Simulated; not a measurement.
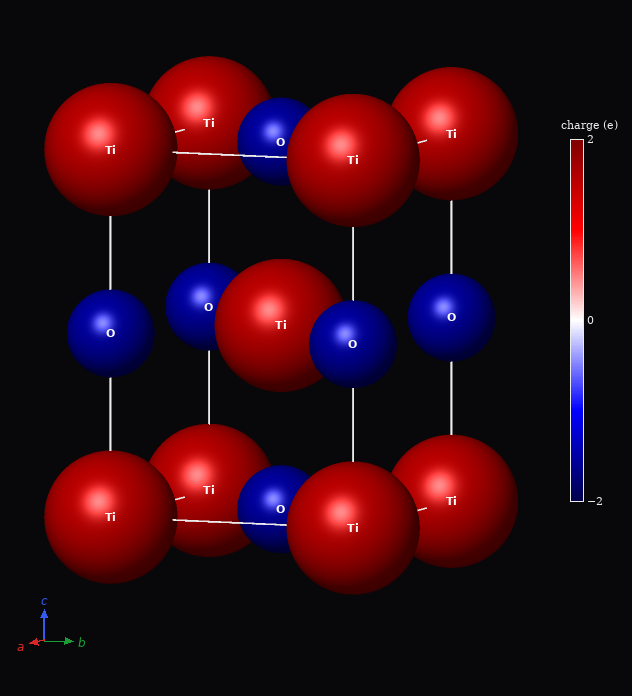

Shown here is a spheres-only view of the crystal, taken slightly off an axis. The lines enclose the simulation cell; boundary atoms appear with their images. The atoms of this TiO cell are coloured by their Bader charge.

The numbers come from an electronic-structure code, DFT, PAW plane waves, PBE, using a kinetic-energy cutoff of 420 eV, a 7×7×5 mesh of k-points, Fermi-Dirac smearing of 0.086 eV, collinear spins. The state is antiferromagnetic. The pressure of the cell is -28 GPa.

**Which atoms are positive and which negative?**

Most positive: Ti; most negative: O. Charges: about Ti +1.5 e; O -1.5 e.

Shown is a generated cell, made by putting these elements into a known structure type (the compound may or may not exist in this form), as it stood before any relaxation. The program was used for an electronic-structure calculation on it.

At this level of theory the cell isn't at rest (stretched, at -28 GPa), so its distances can differ from those at equilibrium, the more so the softer the solid, and its magnetic state may change on relaxation.

Time and hardware: the run behind this (4 atoms in its input) took 31 s (wall time) on one thread (processor not recorded). The program was a development build.
